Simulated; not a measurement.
Rh: geometry relaxation

- system: Rh (1 atom in the cell)
- method: DFT PBE, scalar-relativistic, plane waves, PAW, no spin polarisation

The structure was made by a generator, so it may or may not be a known phase. Figures and captions count atoms from 1; the log counts them from 0 in places.

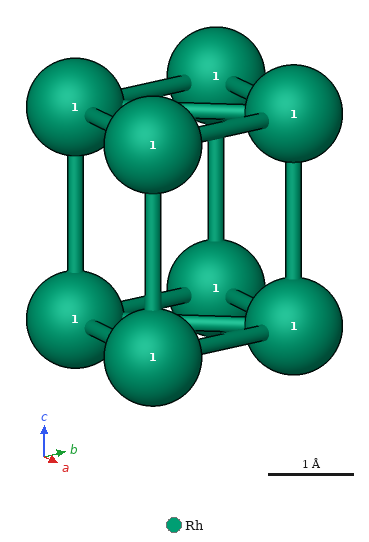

*The starting structure (ball-and-stick view of the cell of the calculation, seen slightly off an axis; atoms are numbered from 1 in the order of the input). An atom can appear more than once, as a periodic image.*

**Input file**
```yaml
crystal:
  lattice:
    - [2.6296524362, 0.0, 0.0]
    - [-1.3148262181, 2.2773458129, 0.0]
    - [0.0, 0.0, 2.5674516724]
  atoms:
    - { symbol: Rh, position: [0.0, 0.0, 0.0] }
basis:
  ecutwfc: 420
kpoints:
  mp_grid: { grid: [24, 24, 22] }
hamiltonian:
  xc: pbe
scf:
  occupations: { method: gaussian, width: 0.1 }
output:
  forces: true
  stress: true
  eigenvalues: true
  write_density: true
  write_potential: true
  elf: true
  volumetric_format: npy
relax:
  adjacent_minimum: "off"
  f_tol: 0.01
  max_steps: 80
  cell: { stress_tol: 0.05 }
```

Hardware: 1 thread of Arm Neoverse V2, 128 GiB of memory available, shared host.

Launch command:
```bash
dft run input.yaml --threads 1 --pin off --max-ram 2560MiB --backend cpu --events-out ev --progress --plain --runs-dir out
```

**The program's output**
```
Engine: dft, aarch64-unknown-linux-gnu
Pseudopotentials: kind: paw
Pseudopotential: Rh, paw, valence charge 17, recommended cutoff 420 eV (normal), Rh.paw
Functional definition: PBE
  parameter kappa = 0.804
  parameter beta = 0.06672455060314922
  exchange = pbe_x(kappa = kappa, mu = beta*pi^2/3)
  correlation = pbe_c(beta = beta)
Crystal: 1 atoms, lattice volume = 15.376 Å³
Basis set: ecut = 420 eV, 315 PW (Γ), exchange–correlation on 36×36×36 points (8 copies of the dense FFT grid, shifted against one another)
Bands: 13, of which v1, the nominal top of the filled ones, is band 9 counted from 1 (8 counted from 0)
Symmetry: 24 space group operations
Space group: P6/mmm (ITA 191), of the structure as read, at distance tolerance 2.5e-5 Å
k-points: 732 of 12672
Non-local potential: Rh, projectors of the file, l = 0: 3, l = 1: 2, l = 2: 2, l = 3: 1
PAW form: soft (Blöchl's): semilocal exchange-correlation on the pseudo side does not see the compensation charge
PAW one-centre angular grid: Rh, 590 points (default); XC on 64 Gauss nodes
Initial density: superposition of atomic densities (neutral atoms: chi_scale 0, normalization atom), corrected by the library's trained network
Initial wavefunctions: pseudopotential atomic-orbital guess
Functional: x = pbe(κ = 0.804, μ = 0.2195149727645171), c = pbe(β = 0.06672455060314922)
SCF iter   1: F=—  HF=-6402.399228 eV  |F-HF|=—  |Δ(HF+E_count)|=         —  Δρ=1.08e-2  dr2=7.22e-3  ethr=1.77e-3  ⟨swp⟩=4.8  Hψ=51955  notcnv=0
preconditioner: auto → none  [metal: Δε(μ)=0.001 eV  Ē_g=13.255 eV  σ=0.100 eV  W_gap=0.01  n_scr=8 (ndim 8)  ℏωp=28.4 eV  f_vac=0.000  D(μ)=1.73/eV (n_scr^D=20)  sad-step TF]
SCF iter   2: F=—  HF=-6402.397731 eV  |F-HF|=—  |Δ(HF+E_count)|=   1.50e-3  Δρ=4.58e-3  dr2=1.85e-3  ethr=4.24e-5  ⟨swp⟩=1.0  Hψ=15372  notcnv=0
SCF iter   3: F=—  HF=-6402.397096 eV  |F-HF|=—  |Δ(HF+E_count)|=   6.35e-4  Δρ=1.01e-3  dr2=3.84e-5  ethr=1.09e-5  ⟨swp⟩=2.5  Hψ=15162  notcnv=0
SCF iter   4: F=—  HF=-6402.397101 eV  |F-HF|=—  |Δ(HF+E_count)|=   5.14e-6  Δρ=6.97e-5  dr2=3.01e-7  ethr=2.26e-7  ⟨swp⟩=2.0  Hψ=14255  notcnv=0
SCF iter   5: F=—  HF=-6402.397101 eV  |F-HF|=—  |Δ(HF+E_count)|=   1.84e-7  Δρ=3.82e-5  dr2=1.90e-7  ethr=1.77e-9  ⟨swp⟩=2.0  Hψ=14743  notcnv=0
SCF iter   6: F=-6402.397101 eV  HF=-6402.397101 eV  |F-HF|=4.35e-9  |Δ(HF+E_count)|=   4.76e-8  Δρ=9.85e-6  dr2=2.18e-9  ethr=5.88e-10  ⟨swp⟩=6.4  Hψ=54026  notcnv=0
the search or the solves at the SCF's close seem to have found levels that the self-consistency loop had missed (the run counts 1). By its estimate they hold under 1e-12 electrons; where the run keeps them, the occupations were computed again with them
SCF 1 converged in 6 iterations: F = -6402.397101 eV  dr2 = 2.18e-9
  greatest PAW one-centre occupation: 1.000 electrons in one spin orbital (limit 2), on the Rh atom at site 0 (counted from 0), in its partial waves of l = 0
relax step   1: F+E_penalty+E_count = -6402.39710121 eV  Δ(F+E_penalty+E_count) = +0.000e0 eV  max|allowed force component| = 0.000e0 eV/Å  Δτ_max = 0.0000 Å  P = -0.449 GPa  Ω = 15.376 Å³  (6 SCF iters, dr2 threshold 1.00e-7 eV, accepted)
Crystal: 1 atoms, lattice volume = 15.308 Å³
Initial density: handed on by an earlier stage of this run
Initial wavefunctions: those handed on with the density
iter 1 solved again at ethr=6.88e-7 eV; its pass at ethr=3.10e-3 eV (dr2=1.17e-4 eV) is discarded
SCF iter   1: F=—  HF=-6402.398984 eV  |F-HF|=—  |Δ(HF+E_count)|=         —  Δρ=1.73e-3  dr2=1.05e-4  ethr=6.88e-7  ⟨swp⟩=2.1  Hψ=70739  notcnv=0
preconditioner: auto → none  [metal: Δε(μ)=0.002 eV  Ē_g=13.284 eV  σ=0.100 eV  W_gap=0.01  n_scr=8 (ndim 8)  ℏωp=28.5 eV  f_vac=0.000  D(μ)=1.70/eV (n_scr^D=20)]
SCF iter   2: F=—  HF=-6402.398973 eV  |F-HF|=—  |Δ(HF+E_count)|=   1.11e-5  Δρ=7.34e-4  dr2=1.84e-5  ethr=6.16e-7  ⟨swp⟩=1.7  Hψ=11903  notcnv=0
SCF iter   3: F=—  HF=-6402.398980 eV  |F-HF|=—  |Δ(HF+E_count)|=   7.36e-6  Δρ=2.45e-4  dr2=6.02e-6  ethr=1.08e-7  ⟨swp⟩=2.6  Hψ=14707  notcnv=0
SCF iter   4: F=-6402.398979 eV  HF=-6402.398979 eV  |F-HF|=2.43e-8  |Δ(HF+E_count)|=   1.45e-6  Δρ=3.12e-5  dr2=1.98e-8  ethr=5.88e-10  ⟨swp⟩=6.3  Hψ=56953  notcnv=0
SCF 2 converged in 4 iterations: F = -6402.398979 eV  dr2 = 1.98e-8
relax step   2: F+E_penalty+E_count = -6402.39897853 eV  Δ(F+E_penalty+E_count) = -1.877e-3 eV  max|allowed force component| = 0.000e0 eV/Å  Δτ_max = 0.0000 Å  P = +0.200 GPa  Ω = 15.308 Å³  energy of the carried Pulay correction = +3.669e-5 eV  (4 SCF iters, dr2 threshold 1.00e-7 eV, accepted)
Crystal: 1 atoms, lattice volume = 15.334 Å³
iter 1 solved again at ethr=3.10e-8 eV; its pass at ethr=3.10e-3 eV (dr2=5.26e-6 eV) is discarded
SCF iter   1: F=—  HF=-6402.398965 eV  |F-HF|=—  |Δ(HF+E_count)|=         —  Δρ=2.37e-4  dr2=3.88e-6  ethr=3.10e-8  ⟨swp⟩=2.2  Hψ=62543  notcnv=0
preconditioner: auto → none  [metal: Δε(μ)=0.005 eV  Ē_g=13.264 eV  σ=0.100 eV  W_gap=0.03  n_scr=8 (ndim 8)  ℏωp=28.4 eV  f_vac=0.000  D(μ)=1.71/eV (n_scr^D=20)]
SCF iter   2: F=—  HF=-6402.398972 eV  |F-HF|=—  |Δ(HF+E_count)|=   6.65e-6  Δρ=1.09e-4  dr2=6.15e-7  ethr=2.28e-8  ⟨swp⟩=2.2  Hψ=13426  notcnv=0
SCF iter   3: F=—  HF=-6402.398972 eV  |F-HF|=—  |Δ(HF+E_count)|=   7.50e-8  Δρ=4.81e-5  dr2=1.03e-7  ethr=5.88e-10  ⟨swp⟩=8.7  Hψ=62448  notcnv=0
SCF iter   4: F=-6402.398972 eV  HF=-6402.398972 eV  |F-HF|=5.70e-10  |Δ(HF+E_count)|=   1.13e-8  Δρ=2.23e-5  dr2=1.97e-8  ethr=5.88e-10  ⟨swp⟩=7.0  Hψ=45970  notcnv=0
SCF 3 converged in 4 iterations: F = -6402.398972 eV  dr2 = 1.97e-8
relax step   3: F+E_penalty+E_count = -6402.39897177 eV  Δ(F+E_penalty+E_count) = +6.764e-6 eV  max|allowed force component| = 0.000e0 eV/Å  Δτ_max = 0.0000 Å  P = -0.183 GPa  Ω = 15.334 Å³  energy of the carried Pulay correction = +2.006e-5 eV  (4 SCF iters, dr2 threshold 1.00e-7 eV, accepted)
Crystal: 1 atoms, lattice volume = 15.321 Å³
iter 1 solved again at ethr=3.27e-9 eV; its pass at ethr=3.10e-3 eV (dr2=5.56e-7 eV) is discarded
SCF iter   1: F=—  HF=-6402.398981 eV  |F-HF|=—  |Δ(HF+E_count)|=         —  Δρ=6.16e-5  dr2=5.56e-7  ethr=3.27e-9  ⟨swp⟩=2.0  Hψ=61834  notcnv=0
preconditioner: auto → none  [metal: Δε(μ)=0.005 eV  Ē_g=13.272 eV  σ=0.100 eV  W_gap=0.03  n_scr=8 (ndim 8)  ℏωp=28.5 eV  f_vac=0.000  D(μ)=1.71/eV (n_scr^D=20)]
SCF iter   2: F=-6402.398988 eV  HF=-6402.398988 eV  |F-HF|=5.83e-8  |Δ(HF+E_count)|=   7.19e-6  Δρ=3.17e-5  dr2=8.55e-8  ethr=5.88e-10  ⟨swp⟩=5.8  Hψ=52857  notcnv=0
SCF 4 converged in 2 iterations: F = -6402.398988 eV  dr2 = 8.55e-8
relax step   4: F+E_penalty+E_count = -6402.39898797 eV  Δ(F+E_penalty+E_count) = -1.620e-5 eV  max|allowed force component| = 0.000e0 eV/Å  Δτ_max = 0.0000 Å  P = +0.002 GPa  Ω = 15.321 Å³  energy of the carried Pulay correction = +2.826e-5 eV  (2 SCF iters, dr2 threshold 1.00e-7 eV, accepted)
Initial wavefunctions: pseudopotential atomic-orbital guess (no wavefunctions were taken with the density)
iter 1 solved again at ethr=1.35e-8 eV; its pass at ethr=3.10e-3 eV (dr2=2.30e-6 eV) is discarded
SCF iter   1: F=—  HF=-6402.398948 eV  |F-HF|=—  |Δ(HF+E_count)|=         —  Δρ=4.28e-5  dr2=1.15e-7  ethr=1.35e-8  ⟨swp⟩=3.2  Hψ=79532  notcnv=0
SCF iter   2: F=—  HF=-6402.398956 eV  |F-HF|=—  |Δ(HF+E_count)|=   7.45e-6  Δρ=1.53e-5  dr2=1.94e-8  ethr=6.79e-10  ⟨swp⟩=2.0  Hψ=14336  notcnv=0
SCF iter   3: F=—  HF=-6402.398956 eV  |F-HF|=—  |Δ(HF+E_count)|=  8.88e-10  Δρ=8.68e-6  dr2=2.10e-9  ethr=1.14e-10  ⟨swp⟩=2.3  Hψ=12776  notcnv=0
SCF iter   4: F=—  HF=-6402.398956 eV  |F-HF|=—  |Δ(HF+E_count)|=   2.10e-9  Δρ=1.78e-6  dr2=9.36e-11  ethr=1.23e-11  ⟨swp⟩=2.3  Hψ=15923  notcnv=0
SCF iter   5: F=-6402.398956 eV  HF=-6402.398956 eV  |F-HF|=3.64e-12  |Δ(HF+E_count)|=  1.25e-10  Δρ=3.11e-7  dr2=2.46e-12  ethr=1.00e-12  ⟨swp⟩=5.7  Hψ=36403  notcnv=0
SCF 5 converged in 5 iterations: F = -6402.398956 eV  dr2 = 2.46e-12
relax step   5: F+E_penalty+E_count = -6402.39895558 eV  Δ(F+E_penalty+E_count) = +3.239e-5 eV  max|allowed force component| = 0.000e0 eV/Å  Δτ_max = 0.0000 Å  P = +0.004 GPa  Ω = 15.321 Å³  stress off target by 1.40e-2 GPa  SCF on the basis re-selected at this cell (its energy is not comparable with the rows above)  (5 SCF iters)
```

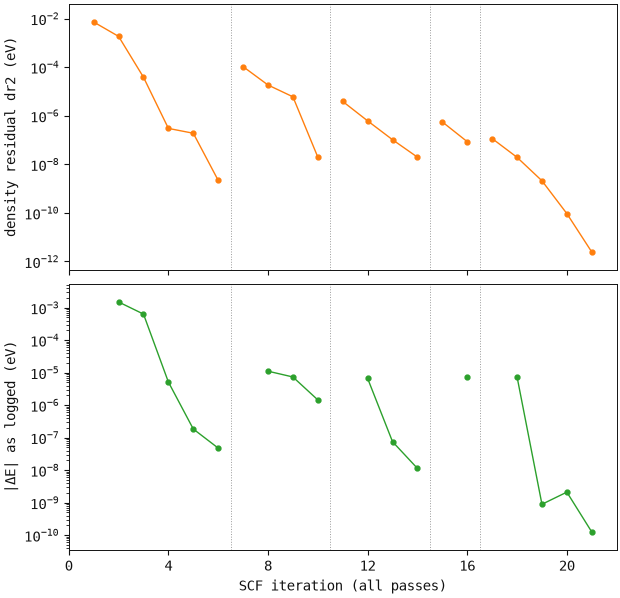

*Convergence of the self-consistent field: density residual dr2 and size of the energy change against the SCF iteration. The dotted lines part the SCF passes of the relaxation: geometry steps, rejected trials and re-solves on a re-selected basis.*

The 5 passes take 2 to 6 iterations each, 21 in all.

```
basis re-selected at this cell: Δ(F+E_penalty+E_count) = +3.239e-5 eV, ΔP = +0.002 GPa vs the last step (what re-selecting the basis moved, of the pressure what is left beyond the Pulay correction that the steps carried, after the strain that the cell walked since its last selection, with what the two solves' SCF thresholds leave and, on support functions, any second-order correction that the steps lacked; it is no measure of the basis error at this ecutwfc). This SCF's stress stands 1.40e-2 GPa from its target on what of the cell is left free (relax.cell.stress_tol is 5.00e-2 GPa) and its largest allowed force component is 0.00e0 eV/Å (relax.f_tol is 1.00e-2 eV/Å): within both
SCF converged after 5 iterations
Free energy (F): -6402.398956 eV
Harris-Foulkes:  -6402.398956 eV  (|F-HF|=3.64e-12)
Internal energy: -6402.390431 eV  (E = F + TS)
E sigma→0 (E₀):  -6402.394693 eV
Entropy (-TS):   -0.008525 eV (-8.525 meV/atom)
Fermi energy:    19.417694 eV
--- Per-component energies (eV) ---
  E_band       = -128.383786
  E_kinetic    = 572.946611
  E_local      = -1746.816910  (includes V_loc(G=0)·N_el)
  E_nonlocal   = 356.249500
  E_hartree    = 619.471070
  E_xc         = -221.185050
  E_vxc        = -277.585585  (∫ρ·V_xc dr)
  E_paw        = -3587.553246  (= ΣΔE_a)
  E_vpaw       = -272.120416  (= ΣTr[D̂ρ^β])
  E_aug_tail   = 0.000882  (compensation charges beyond the density's cutoff)
  E_ewald      = -2395.503289
  E_smearing   = -0.008525  (= −TS)
  E_closure    = 0.000000  (closes the sum)
  Σ components = -6402.398956   (vs F -6402.398956, Δ=0.00e0)
--- Forces (eV/Å), atoms counted from 1 ---
  atom   1  Rh     0.00000000     0.00000000     0.00000000
  max |Σ_I F_I| component: 3.29e-32 eV/Å
--- Stress (GPa, compression-positive) ---
       -0.001072      -0.000000       0.000000
       -0.000000      -0.001072       0.000000
        0.000000       0.000000       0.013981
  P = ⅓ Tr σ = 0.0039 GPa (0.039 kbar)
--- Band table (eV; the first three rows and the last of 732) ---
  k-point 0: bands = ["-59.0549", "-26.5855", "-26.5855", "-26.5304", "12.3638", "14.2987", "16.8657", "16.8657", "20.2793", "20.2793", "35.6764", "35.7740", "42.0893"]
  k-point 1: bands = ["-59.0534", "-26.5843", "-26.5843", "-26.5447", "12.4191", "14.3536", "16.8743", "16.8743", "20.2349", "20.2349", "35.2919", "35.8131", "42.2331"]
  k-point 2: bands = ["-59.0489", "-26.5862", "-26.5810", "-26.5810", "12.5777", "14.5216", "16.8993", "16.8993", "20.1071", "20.1071", "34.3363", "35.9298", "42.6615"]
  k-point 731: bands = ["-58.8721", "-27.0863", "-26.9919", "-26.9919", "15.2080", "15.2080", "17.4686", "17.4686", "21.1361", "29.3701", "32.4340", "32.4340", "34.1233"]
--- Relaxed structure (4 steps of the walk, 4 accepted, 1 SCFs on fresh bases) ---
  F+E_penalty+E_count = -6402.39895558 eV   max|allowed force component| = 0.000e0 eV/Å   (the final SCF, on the basis selected at the relaxed cell)
  cell:  # Å, volume = 15.3207 Å³
    - [2.6377081484580587, 0.0, 0.0]
    - [-1.3188540742290293, 2.2843222643338943, 0.0]
    - [0.0, 0.0, 2.5427012928327914]
  atoms:
    - { symbol: Rh, position: [0.0, 0.0, 0.0] }
```

**Trajectory as extended XYZ (Å, eV, eV/Å), 5 frames, from step=1 to step=5**
```
1
Lattice="2.6297 0.0000 0.0000 -1.3148 2.2773 0.0000 0.0000 0.0000 2.5675" Properties=species:S:1:pos:R:3:forces:R:3 step=1 energy=-6402.39710 pressure_GPa=-0.45
Rh    0.0000    0.0000    0.0000    0.0000   0.0000   0.0000
1
Lattice="2.6362 0.0000 0.0000 -1.3181 2.2830 0.0000 0.0000 0.0000 2.5435" Properties=species:S:1:pos:R:3:forces:R:3 step=2 energy=-6402.39898 pressure_GPa=0.20
Rh    0.0000    0.0000    0.0000    0.0000   0.0000   0.0000
1
Lattice="2.6386 0.0000 0.0000 -1.3193 2.2851 0.0000 0.0000 0.0000 2.5431" Properties=species:S:1:pos:R:3:forces:R:3 step=3 energy=-6402.39897 pressure_GPa=-0.18
Rh    0.0000    0.0000    0.0000    0.0000   0.0000   0.0000
1
Lattice="2.6377 0.0000 0.0000 -1.3189 2.2843 0.0000 0.0000 0.0000 2.5427" Properties=species:S:1:pos:R:3:forces:R:3 step=4 energy=-6402.39899 pressure_GPa=0.00
Rh    0.0000    0.0000    0.0000    0.0000   0.0000   0.0000
1
Lattice="2.6377 0.0000 0.0000 -1.3189 2.2843 0.0000 0.0000 0.0000 2.5427" Properties=species:S:1:pos:R:3:forces:R:3 step=5 energy=-6402.39896 pressure_GPa=0.00
Rh    0.0000    0.0000    0.0000    0.0000   0.0000   0.0000
```

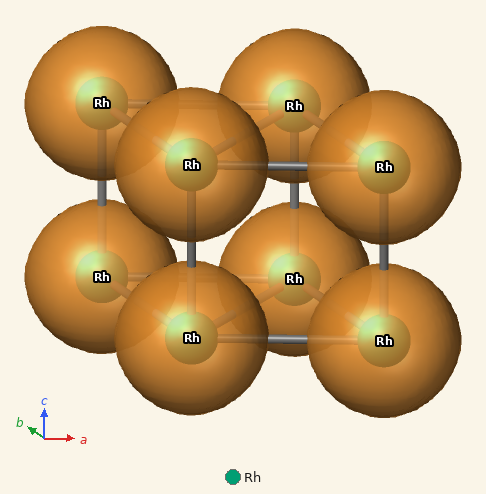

*Isosurface of the valence pseudo-density at 0.6 e/Å³ (orange), seen at an oblique angle. Sticks mark near contacts. The outline is the cell set on symmetry axes.*

At this value the density breaks into separate islands; it holds about 80 % of the electrons treated as valence (semicore included). It is pinched off along the Rh–Rh (2.54 Å) and Rh–Rh (2.64 Å) contacts. On the grid the lowest density along these lines, outside the cores, is 0.46 e/Å³ (Rh–Rh, 2.54 Å) and 0.39 e/Å³ (Rh–Rh, 2.64 Å). The fields are those of the smooth PAW valence density.

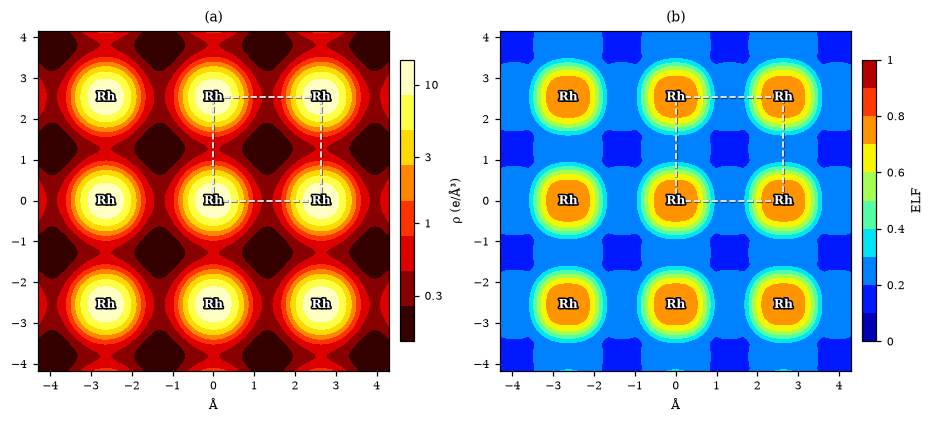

*(a) valence electron density; (b) electron localisation function on the (010) plane of the conventional cell.*

Rh–Rh (2.54 Å): the density is about 0.46 e/Å³ at the midpoint; the ELF is about 0.25 at the midpoint (no localised pair between them). Rh–Rh (2.64 Å): ρ at the midpoint is about 0.39 e/Å³; the ELF is about 0.25 at the midpoint; no shared electron pair. Away from the nuclei the density in this plane falls to 0.14 e/Å³ at its lowest. The strong features right at Rh lie inside the PAW spheres (semicore, d or f shells) and say nothing about bonding.

**Summary**

```tsv
quantity	value
outcome	converged
space group (tolerance 0.01 Å)	P6/mmm (191)
electrons treated	17
free energy	−6402.3990 eV
Fermi energy	19.418 eV
gap on the k-point mesh	none (metallic)
pressure	0.00 GPa
final volume	15.32 Å³
largest force (length of the vector) at the end	under 0.001 eV/Å
final cell	a = 2.638 Å, b = 2.638 Å, c = 2.543 Å, α = 90.00°, β = 90.00°, γ = 120.00°
wall time	43 s
peak memory	0.43 GiB
```
